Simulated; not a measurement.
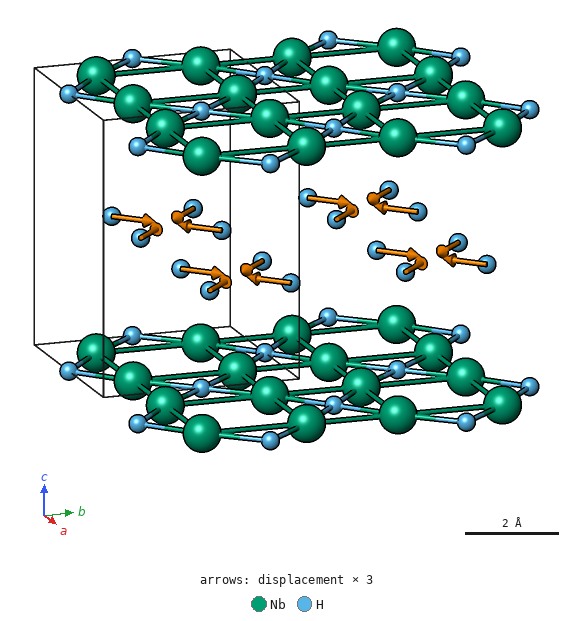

A relaxation of a crystal of Nb2H3 (a generated structure, set up in P4/mmm) (coarse preliminary run). The starting structure is drawn; orange arrows show the displacements (the part carried along by the change of the cell is left out), 3 times their true length.

The picture is a ball-and-stick view of the cell of the calculation, repeated 2 × 2 × 1 with one cell outlined, seen slightly off an axis.

These are results of DFT PBE, scalar-relativistic, plane waves, PAW, not measurements.

Input file:
```yaml
crystal:
  lattice:
    - [4.4738426, 0.0, 0.0]
    - [0.0, 4.4738426, 0.0]
    - [0.0, 0.0, 6.19521911]
  atoms:
    - { symbol: Nb, position: [0.23332878, 0.23332878, 0.0] }
    - { symbol: Nb, position: [0.76667122, 0.76667122, 0.0] }
    - { symbol: Nb, position: [0.76667122, 0.23332878, 0.0] }
    - { symbol: Nb, position: [0.23332878, 0.76667122, 0.0] }
    - { symbol: H, position: [0.29232206, 0.29232206, 0.5] }
    - { symbol: H, position: [0.70767794, 0.70767794, 0.5] }
    - { symbol: H, position: [0.70767794, 0.29232206, 0.5] }
    - { symbol: H, position: [0.29232206, 0.70767794, 0.5] }
    - { symbol: H, position: [0.0, 0.5, 0.0] }
    - { symbol: H, position: [0.5, 0.0, 0.0] }
basis:
  ecutwfc: 420
kpoints:
  mp_grid: { grid: [4, 4, 4] }
hamiltonian:
  xc: pbe
scf:
  occupations: { method: gaussian, width: 0.1 }
  lower_state_search: "off"
output:
  forces: true
  stress: true
  eigenvalues: true
relax:
  adjacent_minimum: "off"
  f_tol: 0.04
  max_steps: 70
  cell: { stress_tol: 0.4 }
```

Command:
```bash
dft run input.yaml --threads 1 --pin off --max-ram 2560MiB --backend cpu --events-out ev --progress --plain --runs-dir out
```

**What did the optimiser do to the structure, and how much energy did it gain?**

Over 16 accepted moves (18 points after the start) the energy falls by 2556 meV per atom. Largest force component: 5.5 eV/Å at the start, 0.021 eV/Å at the end. Pressure: 65.55 GPa at the start and 0.09 GPa at the end. The SCF was repeated twice at an unchanged geometry on a basis and grid sized afresh for the cell, which shifted the energy by 41.6 meV per atom at most. The largest moves relative to the cell, 0.35 Å, are those of H5, H6, H7 and H8. H6 goes along [−1 −1 0]. By element the largest moves are H 0.35 Å, Nb 0.05 Å. The volume changes by −12.6 %, with a = b 4.474 → 5.859 Å (+31.0 %), c 6.195 → 3.155 Å (−49.1 %). Among the contacts that change: Nb1–Nb1 6.195 → 3.155 Å, Nb1–H5 3.120 → 1.812 Å, Nb1–Nb2 3.171 → 4.160 Å, Nb1–Nb2 (another image) 2.953 → 3.769 Å. New near contacts form: Nb1–H5 (3.12 → 1.81 Å), Nb2–H6 (3.12 → 1.81 Å), Nb3–H7 (3.12 → 1.81 Å), Nb4–H8 (3.12 → 1.81 Å). Near contacts open: Nb1–Nb3 (2.39 → 3.19 Å), Nb1–Nb4 (2.39 → 3.19 Å), Nb2–Nb3 (2.39 → 3.19 Å), Nb2–Nb4 (2.39 → 3.19 Å). Bond angles that change, for instance: Nb1–H9–Nb3 82.4° → 79.7°, Nb1–H9–Nb4 97.6° → 100.3°, H9–Nb1–H10 172.4° → 169.7°. The space group stays P4/mmm (No. 123).

Run time: the PBE cell relaxation behind this (10 atoms in its input) needed 1.7 min of wall time on one thread of Arm Neoverse V1, with a peak memory of 0.38 GiB. The host was shared, so the time is rough. The program was a development build.
